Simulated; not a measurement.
# What a change does: single-point calculation on Rb

System: Rb (Fd-3m, 2 atoms in the cell).
Method of run 1: DFT, PBEsol, plane waves (420 eV) with PAW, scalar-relativistic, no spin polarisation.

Text and figures count atoms from 1; the logs count them from 0 in places.

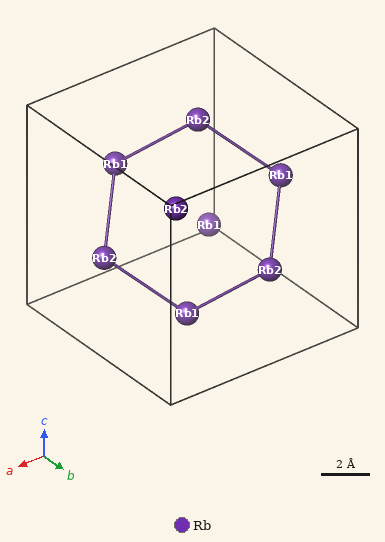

The structure as given in the input (ball-and-stick view of the cell 4 times as large as that of the calculation, set on its symmetry axes, seen at an oblique angle; atoms are numbered from 1 in the order of the input). Near neighbours in the crystal (not all of them lie inside the picture): Rb has 4 Rb at 4.33 Å.

### The input, run 1
```yaml
crystal:
  lattice:
    - [0.0, 5.005340672, 5.005340672]
    - [5.005340672, 0.0, 5.005340672]
    - [5.005340672, 5.005340672, 0.0]
  atoms:
    - { symbol: Rb, position: [0.125, 0.125, 0.125] }
    - { symbol: Rb, position: [0.875, 0.875, 0.875] }
hamiltonian:
  xc: pbesol
  pseudopotentials:
    kind: paw
    paw:
      Rb: "pseudopotentials/Rb.paw"
basis:
  ecutwfc: 420
  fft_grid_basis: typed
kpoints:
  mp_grid: { grid: [6, 6, 6], shift: [0, 0, 0] }
magnetization:
  spin_polarized: false
scf:
  occupations: { method: fermi_dirac, width: 0.1 }
  lower_state_search: "off"
output:
  stress: true
```

Hardware: 2 threads of Intel Xeon @ 2.50GHz (Skylake/Cascade Lake), 64 GiB of memory available, shared host.

### Output, shortened to warnings, some set-up lines, iterations and results (run 1)
```
Warning: [file] the record states the generating functional pbe (its physics header spells it `PBE`), which answers neither for hamiltonian.xc's functional nor for the pbesol family's — results may be inconsistent (PPs are generated against a specific XC)
Basis set: ecut = 420 eV, 4909 PW (Γ)
Symmetry: 48 space group operations
k-points: 16 of 216
Initial density: superposition of atomic densities (neutral atoms: chi_scale 0, normalization atom), corrected by the library's trained network
[...]
SCF iter   1: F=—  HF=-6433.445328 eV  |F-HF|=—  |Δ(HF+E_count)|=         —  Δρ=7.58e-4  dr2=4.18e-3  ethr=1.77e-3  ⟨swp⟩=6.9  Hψ=1329  notcnv=0
SCF iter   2: F=—  HF=-6433.445726 eV  |F-HF|=—  |Δ(HF+E_count)|=   3.99e-4  Δρ=3.79e-4  dr2=1.66e-3  ethr=2.32e-5  ⟨swp⟩=2.0  Hψ=447  notcnv=0
SCF iter   3: F=—  HF=-6433.446004 eV  |F-HF|=—  |Δ(HF+E_count)|=   2.78e-4  Δρ=2.01e-4  dr2=6.12e-4  ethr=9.22e-6  ⟨swp⟩=1.9  Hψ=225  notcnv=0
SCF iter   4: F=—  HF=-6433.445978 eV  |F-HF|=—  |Δ(HF+E_count)|=   2.61e-5  Δρ=1.08e-4  dr2=7.98e-5  ethr=3.40e-6  ⟨swp⟩=2.0  Hψ=227  notcnv=0
SCF iter   5: F=—  HF=-6433.445919 eV  |F-HF|=—  |Δ(HF+E_count)|=   5.95e-5  Δρ=2.00e-5  dr2=2.82e-6  ethr=4.43e-7  ⟨swp⟩=2.4  Hψ=276  notcnv=0
SCF iter   6: F=-6433.445921 eV  HF=-6433.445921 eV  |F-HF|=1.11e-7  |Δ(HF+E_count)|=   2.37e-6  Δρ=4.06e-6  dr2=6.54e-8  ethr=5.56e-10  ⟨swp⟩=4.0  Hψ=941  notcnv=0
SCF 1 converged in 6 iterations: F = -6433.445921 eV  dr2 = 6.54e-8
SCF converged after 6 iterations
Free energy (F): -6433.445921 eV
Harris-Foulkes:  -6433.445921 eV  (|F-HF|=1.11e-7)
Internal energy: -6433.390866 eV  (E = F + TS)
E sigma→0 (E₀):  -6433.418394 eV
Entropy (-TS):   -0.055055 eV (-27.528 meV/atom)
Fermi energy:    0.817547 eV
--- Per-component energies (eV) ---
  E_band       = -264.276626
  E_kinetic    = 380.790793
  E_local      = -1636.339949  (includes V_loc(G=0)·N_el)
  E_nonlocal   = 350.671805
  E_hartree    = 492.243550
  E_xc         = -254.770859
  E_vxc        = -267.596031  (∫ρ·V_xc dr)
  E_paw        = -5138.603285  (= ΣΔE_a)
  E_vpaw       = -76.294246  (= ΣTr[D̂ρ^β])
  E_aug_tail   = -0.000002  (compensation charges beyond the density's cutoff)
  E_ewald      = -627.630262
  E_core_change = 0.247341  (= ΣΔE_core)
  E_smearing   = -0.055055  (= −TS)
  E_closure    = 0.000000  (closes the sum)
  Σ components = -6433.445921   (vs F -6433.445921, Δ=0.00e0)
--- Stress (GPa, compression-positive) ---
        0.048452       0.000000       0.000000
       -0.000000       0.048452      -0.000000
       -0.000000      -0.000000       0.048452
  P = ⅓ Tr σ = 0.0485 GPa (0.485 kbar)
```

For run 2 the input was changed thus:
```diff
-    - [0.0, 5.005340672, 5.005340672]
-    - [5.005340672, 0.0, 5.005340672]
-    - [5.005340672, 5.005340672, 0.0]
+    - [0.0, 5.2057640804, 5.2057640804]
+    - [5.2057640804, 0.0, 5.2057640804]
+    - [5.2057640804, 5.2057640804, 0.0]
```

Predict how the results change.

With the same functional and potentials, run 2 lies 1.6 meV per atom higher. The volume per atom goes from 125.40 to 141.08 Å³. The SCF takes 8 iterations against 6. The plane waves at Γ go from 4909 to 5577.

### Output, shortened to warnings, some set-up lines, iterations and results (run 2)
```
Warning: [file] the record states the generating functional pbe (its physics header spells it `PBE`), which answers neither for hamiltonian.xc's functional nor for the pbesol family's — results may be inconsistent (PPs are generated against a specific XC)
Basis set: ecut = 420 eV, 5577 PW (Γ)
Symmetry: 48 space group operations
k-points: 16 of 216
Initial density: superposition of atomic densities (neutral atoms: chi_scale 0, normalization atom), corrected by the library's trained network
[...]
SCF iter   1: F=—  HF=-6433.441338 eV  |F-HF|=—  |Δ(HF+E_count)|=         —  Δρ=6.05e-4  dr2=1.83e-3  ethr=1.77e-3  ⟨swp⟩=7.0  Hψ=1354  notcnv=0
SCF iter   2: F=—  HF=-6433.442095 eV  |F-HF|=—  |Δ(HF+E_count)|=   7.58e-4  Δρ=2.75e-4  dr2=5.76e-4  ethr=1.01e-5  ⟨swp⟩=2.1  Hψ=469  notcnv=0
SCF iter   3: F=—  HF=-6433.442622 eV  |F-HF|=—  |Δ(HF+E_count)|=   5.26e-4  Δρ=1.47e-4  dr2=3.07e-4  ethr=3.20e-6  ⟨swp⟩=2.0  Hψ=229  notcnv=0
SCF iter   4: F=—  HF=-6433.442730 eV  |F-HF|=—  |Δ(HF+E_count)|=   1.09e-4  Δρ=1.16e-4  dr2=1.53e-4  ethr=1.71e-6  ⟨swp⟩=1.9  Hψ=225  notcnv=0
SCF iter   5: F=—  HF=-6433.442739 eV  |F-HF|=—  |Δ(HF+E_count)|=   9.18e-6  Δρ=4.36e-5  dr2=1.91e-5  ethr=8.48e-7  ⟨swp⟩=2.0  Hψ=228  notcnv=0
SCF iter   6: F=—  HF=-6433.442701 eV  |F-HF|=—  |Δ(HF+E_count)|=   3.86e-5  Δρ=1.80e-5  dr2=2.35e-6  ethr=1.06e-7  ⟨swp⟩=1.1  Hψ=216  notcnv=0
SCF iter   7: F=—  HF=-6433.442701 eV  |F-HF|=—  |Δ(HF+E_count)|=   1.56e-7  Δρ=5.88e-6  dr2=2.73e-7  ethr=1.30e-8  ⟨swp⟩=2.9  Hψ=339  notcnv=0
SCF iter   8: F=-6433.442701 eV  HF=-6433.442701 eV  |F-HF|=7.00e-10  |Δ(HF+E_count)|=   2.20e-8  Δρ=1.04e-6  dr2=4.19e-9  ethr=5.56e-10  ⟨swp⟩=4.6  Hψ=732  notcnv=0
SCF 1 converged in 8 iterations: F = -6433.442701 eV  dr2 = 4.19e-9
SCF converged after 8 iterations
Free energy (F): -6433.442701 eV
Harris-Foulkes:  -6433.442701 eV  (|F-HF|=7.00e-10)
Internal energy: -6433.387468 eV  (E = F + TS)
E sigma→0 (E₀):  -6433.415084 eV
Entropy (-TS):   -0.055233 eV (-27.616 meV/atom)
Fermi energy:    0.469788 eV
--- Per-component energies (eV) ---
  E_band       = -270.304849
  E_kinetic    = 380.536686
  E_local      = -1678.425728  (includes V_loc(G=0)·N_el)
  E_nonlocal   = 350.548026
  E_hartree    = 510.299984
  E_xc         = -254.544135
  E_vxc        = -267.291812  (∫ρ·V_xc dr)
  E_paw        = -5138.583324  (= ΣΔE_a)
  E_vpaw       = -76.274452  (= ΣTr[D̂ρ^β])
  E_aug_tail   = -0.000002  (compensation charges beyond the density's cutoff)
  E_ewald      = -603.466317
  E_core_change = 0.247341  (= ΣΔE_core)
  E_smearing   = -0.055233  (= −TS)
  E_closure    = -0.000000  (closes the sum)
  Σ components = -6433.442701   (vs F -6433.442701, Δ=0.00e0)
--- Stress (GPa, compression-positive) ---
       -0.071093       0.000000      -0.000000
        0.000000      -0.071093       0.000000
       -0.000000       0.000000      -0.071093
  P = ⅓ Tr σ = -0.0711 GPa (-0.711 kbar)
```

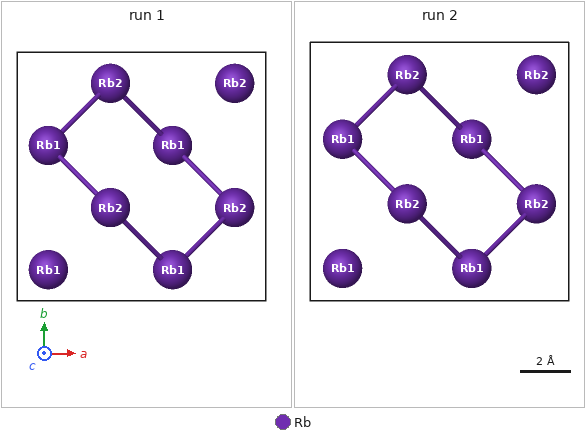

The two input geometries at one scale (ball-and-stick view of the cell 4 times as large as that of the calculation, set on its symmetry axes, along the c axis). The atoms keep their places relative to the cell (all moves are under 0.005 Å). The drawn cell changes as follows: a = b = c 10.011 → 10.412 Å (+4.0 %); the volume changes by +12.5 %. Among the contacts that change: Rb1–Rb2 4.335 → 4.508 Å.

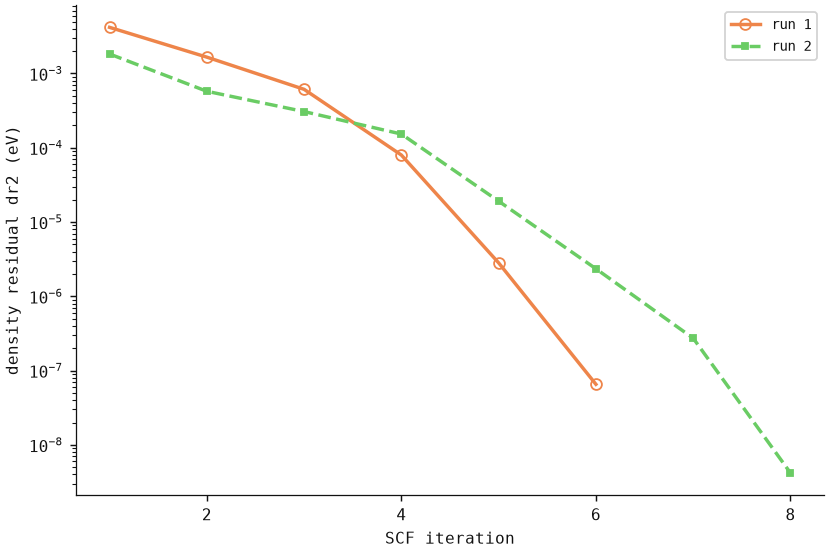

Convergence of the two runs: density residual dr2 against the SCF iteration. Run 1 takes 6 iterations in all, and run 2 takes 8.

### The two runs side by side

| quantity | run 1 | run 2 |
| --- | --- | --- |
| outcome | converged | converged |
| free energy per atom (eV) | −3216.7230 | −3216.7214 |
| energy per atom, smearing taken to zero (eV) | −3216.7092 | −3216.7075 |
| pressure (GPa) | 0.05 | −0.07 |
| volume per atom (Å³) | 125.40 | 141.08 |
| SCF iterations | 6 | 8 |
| irreducible k-points | 16 | 16 |
| plane waves at Γ | 4909 | 5577 |
| wall time (shared host) | 1.4 s | 1.8 s |

For both runs: Warnings: the PAW datasets were made with another functional.
